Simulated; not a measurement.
**Cu: band-structure calculation**

- system: Cu (Fm-3m, 1 atom in the cell)
- method: DFT, LDA, PAW with the program's default frozen-core files, scalar-relativistic, no spin polarisation

Its volume is 0.45 times that of the source entry. It belongs to a series of runs on one base structure; here: volume scaled by 0.45, PAW files. Figures and captions count atoms from 1; the log counts them from 0 in places.

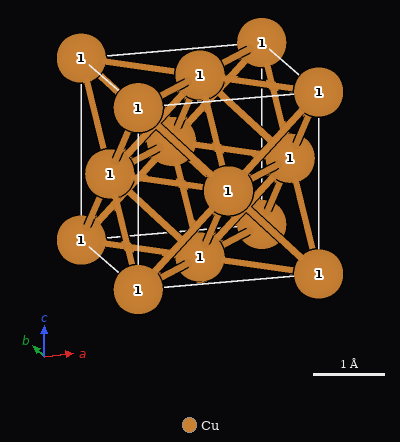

**Figure 1.** The structure (ball-and-stick view of the cell 4 times as large as that of the calculation, set on its symmetry axes, seen slightly off an axis; atoms are numbered from 1 in the order of the input).

Input:
```yaml
crystal:
  lattice:
    - [0.0, 1.3481888179, 1.3481888179]
    - [1.3481888179, 0.0, 1.3481888179]
    - [1.3481888179, 1.3481888179, 0.0]
  atoms:
    - { symbol: Cu, position: [0.0, 0.0, 0.0] }
kpoints:
  mp_grid: { grid: [18, 18, 18] }
  band_path:
    path:
      - [0.0, 0.0, 0.0]
      - [0.5, 0.0, 0.5]
      - [0.625, 0.25, 0.625]
      - [0.375, 0.375, 0.75]
      - [0.0, 0.0, 0.0]
      - [0.5, 0.5, 0.5]
      - [0.5, 0.25, 0.75]
      - [0.5, 0.0, 0.5]
    npoints: 8
scf:
  occupations: { method: fermi_dirac, width: 0.05 }
hamiltonian:
  xc: lda
  pseudopotentials: { kind: paw }
output:
  forces: true
  stress: true
  eigenvalues: true
  populations: true
  dos: { projected: true, de: 0.2, e_range: [-14, 8] }
  write_density: true
  write_potential: true
  elf: true
  volumetric_format: npy
```

Machine: 1 thread of Arm Neoverse V2, 24 GiB of memory available, shared host.

Launch command:
```bash
dft run input.yaml --threads 1 --pin off --max-ram 2048MiB --backend cpu --events-out ev --progress --plain --runs-dir out
```

Output:
```
Engine: dft, aarch64-unknown-linux-gnu
Pseudopotentials: kind: paw
Pseudopotential: Cu, paw, valence charge 19, recommended cutoff 420 eV (normal), Cu.paw
Functional definition: SPW92
  exchange = slater_x
  correlation = pw_c
Crystal: 1 atoms, lattice volume = 4.901 Å³
Basis set: ecut = 420 eV, 113 PW (Γ)
Bands: 14, of which v1, the nominal top of the filled ones, is band 10 counted from 1 (9 counted from 0)
Symmetry: 48 space group operations
Space group: Fm-3m (ITA 225), of the structure as read, at distance tolerance 1.7e-5 Å
k-points: 195 of 5832
Non-local potential: Cu, projectors of the file, l = 0: 3, l = 1: 2, l = 2: 3, l = 3: 1
PAW form: soft (Blöchl's): semilocal exchange-correlation on the pseudo side does not see the compensation charge
PAW frozen core: Cu, regenerated for the run's functional, and the local potential with it (the file was generated under x = pbe(κ = 0.804, μ = 0.2195149727645171), c = pbe(β = 0.06672455060314922))
PAW one-centre angular grid: Cu, 590 points (default); XC on 64 Gauss nodes
Initial density: superposition of atomic densities (neutral atoms: chi_scale 0, normalization atom), corrected by the library's trained network
Initial wavefunctions: pseudopotential atomic-orbital guess
Functional: x = slater, c = lda
SCF iter   1: F=—  HF=-6546.804738 eV  |F-HF|=—  |Δ(HF+E_count)|=         —  Δρ=1.58e-1  dr2=5.35e-1  ethr=1.77e-3  ⟨swp⟩=5.4  Hψ=15013  notcnv=0
preconditioner: auto → none  [insulator: Δε(μ)=0.127 eV  Ē_g=32.052 eV  σ=0.050 eV  W_gap=0.56  n_scr=0 (ndim 8)  ℏωp=55.6 eV  f_vac=0.000  D(μ)=0.13/eV (n_scr^D=0)  ε∞_Penn≈4.0]
SCF iter   2: F=—  HF=-6546.689381 eV  |F-HF|=—  |Δ(HF+E_count)|=   1.15e-1  Δρ=4.65e-2  dr2=4.22e-2  ethr=1.77e-3  ⟨swp⟩=2.9  Hψ=6492  notcnv=0  defer=70
SCF iter   3: F=—  HF=-6546.643316 eV  |F-HF|=—  |Δ(HF+E_count)|=   4.61e-2  Δρ=2.21e-2  dr2=1.09e-2  ethr=2.22e-4  ⟨swp⟩=3.1  Hψ=5888  notcnv=0  defer=70
SCF iter   4: F=—  HF=-6546.646326 eV  |F-HF|=—  |Δ(HF+E_count)|=   3.01e-3  Δρ=2.09e-3  dr2=8.50e-5  ethr=5.72e-5  ⟨swp⟩=2.3  Hψ=4758  notcnv=0  defer=69
SCF iter   5: F=—  HF=-6546.646344 eV  |F-HF|=—  |Δ(HF+E_count)|=   1.79e-5  Δρ=2.33e-4  dr2=1.04e-6  ethr=4.47e-7  ⟨swp⟩=2.3  Hψ=4264  notcnv=0  defer=69
SCF iter   6: F=-6546.646345 eV  HF=-6546.646345 eV  |F-HF|=4.44e-9  |Δ(HF+E_count)|=   7.43e-7  Δρ=2.08e-5  dr2=8.76e-9  ethr=5.26e-10  ⟨swp⟩=10.8  Hψ=20002  notcnv=0
SCF 1 converged in 6 iterations: F = -6546.646345 eV  dr2 = 8.76e-9
  Residual-converged pass: ⟨swp⟩=1.0  Hψ=3514  notcnv=0  max |occ|·‖R‖ = 7.1e-9 eV (tolerance 1.0e-8 eV)  dr2=8.76e-9  dr2_onsite=7.64e-8  max |Δocc| = 2.3e-11
  greatest PAW one-centre occupation: 1.002 electrons in one spin orbital (limit 2), on the Cu atom at site 0 (counted from 0), in its partial waves of l = 1
NSCF: frozen V_eff on 57 k-points
SCF converged after 6 iterations
Free energy (F): -6546.646345 eV
Harris-Foulkes:  -6546.646345 eV  (|F-HF|=4.44e-9)
Internal energy: -6546.645275 eV  (E = F + TS)
E sigma→0 (E₀):  -6546.645810 eV
Entropy (-TS):   -0.001070 eV (-1.070 meV/atom)
Fermi energy:    47.650754 eV
--- Per-component energies (eV) ---
  E_band       = 128.147903
  E_kinetic    = 323.615322
  E_local      = -2322.901083  (includes V_loc(G=0)·N_el)
  E_nonlocal   = 424.618208
  E_hartree    = 1151.355795
  E_xc         = -98.541804
  E_vxc        = -128.002473  (∫ρ·V_xc dr)
  E_paw        = -1605.727175  (= ΣΔE_a)
  E_vpaw       = -471.900519  (= ΣTr[D̂ρ^β])
  E_aug_tail   = 0.000321  (compensation charges beyond the density's cutoff)
  E_ewald      = -4419.514520
  E_core_change = 0.449660  (= ΣΔE_core)
  E_smearing   = -0.001070  (= −TS)
  E_closure    = 0.000000  (closes the sum)
  Σ components = -6546.646345   (vs F -6546.646345, Δ=0.00e0)
--- Forces (eV/Å), atoms counted from 1 ---
  atom   1  Cu     0.00000000     0.00000000     0.00000000
  max |Σ_I F_I| component: 1.31e-31 eV/Å
--- Stress (GPa, compression-positive) ---
     1037.324122      -0.000000       0.000000
        0.000000    1037.324122      -0.000000
       -0.000000      -0.000000    1037.324122
  P = ⅓ Tr σ = 1037.3241 GPa (10373.241 kbar)
--- Band table (eV; the first three rows and the last of 195) ---
  k-point 0: bands = ["-69.5311", "-25.9620", "-25.9620", "-25.9620", "28.6702", "38.2497", "38.2497", "38.2497", "41.4659", "41.4659", "74.7282", "85.0193", "85.0193", "85.0193"]
  k-point 1: bands = ["-69.5131", "-26.0359", "-25.9708", "-25.9708", "28.8920", "38.1508", "38.3288", "38.3288", "41.4235", "41.4235", "74.7905", "82.9840", "85.0571", "85.0571"]
  k-point 2: bands = ["-69.4610", "-26.2481", "-25.9963", "-25.9963", "29.5324", "37.8925", "38.5336", "38.5336", "41.3314", "41.3314", "74.7117", "79.6678", "85.1553", "85.1553"]
  k-point 194: bands = ["-68.7145", "-27.5855", "-27.3461", "-26.8116", "33.9856", "35.9678", "37.4737", "41.2441", "44.2330", "57.2394", "59.9513", "61.4515", "66.5555", "87.6655"]
--- Löwdin populations: 1 site ---
  site symbol       q [e]
     0     Cu     18.8285
  spilling = 0.009026 (of n_electrons = 19.000000)
```

File dos.tsv:
```
# E-E_F[eV]	g_bin_mean(E)[states/eV]	N(E)
# format = dft-dos/2
# fermi_ev = 47.650754
# fermi_mp_grid = 18 18 18
# fermi_mp_shift = 0 0 0
# tetrahedron_fermi_ev = 47.632107
# g_bin_mean(E): the states in a bin one row spacing wide, centred on E, divided by that spacing. States that the method places at a single energy (under output.dos.method: tetrahedron, those of a tetrahedron whose four corners have one energy) are counted whole in the row whose bin holds that energy (on the edge of two bins, in the lower row). The sum of g_bin_mean over a run of rows, times the row spacing, is the number of states from half a spacing under the first of them to half a spacing over the last (a plain sum, not the trapezoid rule).
-14.000000	9.227692e-1	8.936696e0
-13.800000	1.043827e0	9.131908e0
-13.600000	1.110727e0	9.351807e0
-13.400000	1.061807e0	9.570642e0
-13.200000	9.650775e-1	9.774319e0
-13.000000	8.862783e-1	9.957837e0
-12.800000	8.544271e-1	1.013032e1
-12.600000	7.220168e-1	1.029170e1
-12.400000	6.435585e-1	1.042512e1
-12.200000	6.670333e-1	1.055397e1
-12.000000	8.648956e-1	1.070615e1
-11.800000	8.089439e-1	1.087768e1
-11.600000	7.377749e-1	1.103218e1
-11.400000	6.127960e-1	1.117079e1
-11.200000	5.527220e-1	1.128014e1
-11.000000	5.674443e-1	1.139470e1
-10.800000	6.192676e-1	1.150893e1
-10.600000	7.681765e-1	1.165016e1
-10.400000	8.195717e-1	1.180948e1
-10.200000	8.363461e-1	1.197763e1
-10.000000	8.281343e-1	1.214247e1
-9.800000	8.663831e-1	1.231015e1
-9.600000	9.127906e-1	1.248706e1
-9.400000	1.144558e0	1.268969e1
-9.200000	1.386238e0	1.294370e1
-9.000000	1.317773e0	1.322315e1
-8.800000	1.429017e0	1.350000e1
-8.600000	8.662744e-1	1.372924e1
-8.400000	9.283267e-1	1.389680e1
-8.200000	9.640444e-1	1.408760e1
-8.000000	8.470392e-1	1.427770e1
-7.800000	7.694804e-1	1.443549e1
-7.600000	7.338425e-1	1.458756e1
-7.400000	7.075944e-1	1.472710e1
-7.200000	8.037841e-1	1.487713e1
-7.000000	9.467077e-1	1.505467e1
-6.800000	9.873091e-1	1.524846e1
-6.600000	1.008948e0	1.544461e1
-6.400000	9.775102e-1	1.565436e1
-6.200000	8.691317e-1	1.583094e1
-6.000000	8.352655e-1	1.600433e1
-5.800000	7.923487e-1	1.616658e1
-5.600000	7.735992e-1	1.632135e1
-5.400000	8.196994e-1	1.647890e1
-5.200000	8.057849e-1	1.664456e1
-5.000000	8.247385e-1	1.680569e1
-4.800000	9.081296e-1	1.697713e1
-4.600000	1.009625e0	1.717065e1
-4.400000	1.174849e0	1.738121e1
-4.200000	1.645225e0	1.766490e1
-4.000000	1.432836e0	1.799848e1
-3.800000	9.319386e-1	1.822725e1
-3.600000	6.991470e-1	1.838212e1
-3.400000	2.428079e-1	1.848192e1
-3.200000	1.528409e-1	1.851366e1
-3.000000	1.508493e-1	1.854372e1
-2.800000	1.527166e-1	1.857407e1
-2.600000	1.540834e-1	1.860477e1
-2.400000	1.551643e-1	1.863570e1
-2.200000	1.558806e-1	1.866681e1
-2.000000	1.558318e-1	1.869801e1
-1.800000	1.539508e-1	1.872907e1
-1.600000	1.501856e-1	1.875943e1
-1.400000	1.498018e-1	1.878938e1
-1.200000	1.505971e-1	1.881940e1
-1.000000	1.516701e-1	1.884963e1
-0.800000	1.527086e-1	1.888007e1
-0.600000	1.536854e-1	1.891071e1
-0.400000	1.539883e-1	1.894150e1
-0.200000	1.536009e-1	1.897228e1
0.000000	1.517370e-1	1.900283e1
0.200000	1.509351e-1	1.903307e1
0.400000	1.508090e-1	1.906323e1
0.600000	1.508111e-1	1.909339e1
0.800000	1.516084e-1	1.912360e1
1.000000	1.547758e-1	1.915413e1
1.200000	1.562919e-1	1.918543e1
1.400000	1.543805e-1	1.921649e1
1.600000	1.523984e-1	1.924718e1
1.800000	1.499681e-1	1.927743e1
2.000000	1.475867e-1	1.930717e1
2.200000	1.456977e-1	1.933649e1
2.400000	1.438191e-1	1.936545e1
2.600000	1.422123e-1	1.939404e1
2.800000	1.407687e-1	1.942234e1
3.000000	1.381351e-1	1.945022e1
3.200000	1.369528e-1	1.947773e1
3.400000	1.355786e-1	1.950499e1
3.600000	1.338224e-1	1.953194e1
3.800000	1.315314e-1	1.955850e1
4.000000	1.278582e-1	1.958447e1
4.200000	1.243375e-1	1.960967e1
4.400000	1.210412e-1	1.963421e1
4.600000	1.177827e-1	1.965808e1
4.800000	1.149513e-1	1.968135e1
5.000000	1.124500e-1	1.970408e1
5.200000	1.095154e-1	1.972630e1
5.400000	1.067197e-1	1.974788e1
5.600000	1.044395e-1	1.976902e1
5.800000	1.015045e-1	1.978963e1
6.000000	9.805601e-2	1.980960e1
6.200000	9.380704e-2	1.982883e1
6.400000	8.852748e-2	1.984707e1
6.600000	8.314095e-2	1.986422e1
6.800000	7.851073e-2	1.988037e1
7.000000	7.397595e-2	1.989562e1
7.200000	6.953864e-2	1.990997e1
7.400000	6.505880e-2	1.992343e1
7.600000	5.923082e-2	1.993594e1
7.800000	5.297542e-2	1.994710e1
8.000000	4.797387e-2	1.995718e1
```

File populations.tsv:
```
# site	symbol	l	j	q
# orbitals = lowdin
# n_electrons = 19.000000
# spilling = 0.009026
0	Cu	0_3S	-	1.975378
0	Cu	0_4S	-	1.036278
0	Cu	1_3P	-	5.997238
0	Cu	2_3D	-	9.819618
```

File rho_z.tsv:
```
# z_ang	rho[e/angstrom^3]
# format = dft-planar-average/11
# lattice	0.000000000	1.348188818	1.348188818
# lattice	1.348188818	0.000000000	1.348188818
# lattice	1.348188818	1.348188818	0.000000000
# sites	1
# site	29	0.000000000	0.000000000	0.000000000
0.000000	8.557451e0
0.127108	7.842252e0
0.254217	6.105665e0
0.381325	4.183763e0
0.508434	2.679314e0
0.635542	1.736381e0
0.762651	1.232347e0
0.889759	1.017422e0
1.016868	1.017422e0
1.143976	1.232347e0
1.271085	1.736381e0
1.398193	2.679314e0
1.525302	4.183763e0
1.652410	6.105665e0
1.779518	7.842252e0
```

File v_z.tsv:
```
# z_ang	v_es[eV]	v_tot[eV]
# format = dft-planar-average/11
# xc	lda
# density_cutoff_ev	1680
# datasets	Cu=:simpson_from_first_knot:soft:shift=-2679975
# lattice	0.000000000	1.348188818	1.348188818
# lattice	1.348188818	0.000000000	1.348188818
# lattice	1.348188818	1.348188818	0.000000000
# sites	1
# site	29	0.000000000	0.000000000	0.000000000
0.000000	1.011307e1	-8.795451e0
0.127108	1.065387e1	-8.086512e0
0.254217	1.227708e1	-5.999012e0
0.381325	1.497850e1	-2.642751e0
0.508434	1.864786e1	1.739368e0
0.635542	2.288746e1	6.627714e0
0.762651	2.682672e1	1.105587e1
0.889759	2.922168e1	1.371270e1
1.016868	2.922168e1	1.371270e1
1.143976	2.682672e1	1.105587e1
1.271085	2.288746e1	6.627714e0
1.398193	1.864786e1	1.739368e0
1.525302	1.497850e1	-2.642751e0
1.652410	1.227708e1	-5.999012e0
1.779518	1.065387e1	-8.086512e0
```

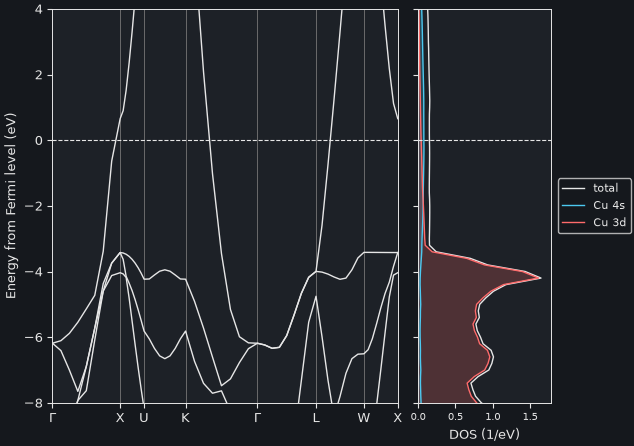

**Figure 2.** Band structure along Γ–X–U–K–Γ–L–W–X and density of states (projected on Löwdin-orthogonalised atomic shells), with energies from the Fermi level. Bands cross the Fermi level: a metal at this level of theory.

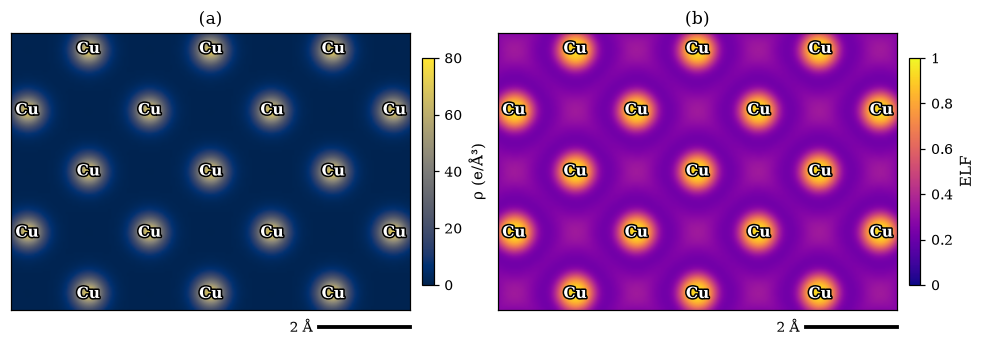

**Figure 3.** (a) valence pseudo-density; (b) electron localisation function on the (001) plane of the conventional cell. Cu–Cu (1.91 Å): ρ is about 1 e/Å³ halfway; the ELF is about 0.25 at the midpoint; no localised pair between them. Away from the nuclei the density in this plane falls to 0.62 e/Å³ at its lowest. The strong features right at Cu lie inside the PAW spheres (semicore, d or f shells) and say nothing about bonding. In a PAW calculation such maps are meaningful between the atoms, not at the nuclei.

Summary:

```csv
quantity,value
outcome,converged
space group (tolerance 0.01 Å),Fm-3m (225)
electrons treated,19
free energy,−6546.6463 eV
Fermi energy,47.651 eV
pressure,1037.32 GPa
electronic character,metal
largest force (length of the vector),under 0.001 eV/Å
wall time,2 s
peak memory,0.27 GiB
```

Remarks:

The cell is under a pressure of 1037 GPa at this level, so it is not at its volume of zero pressure.
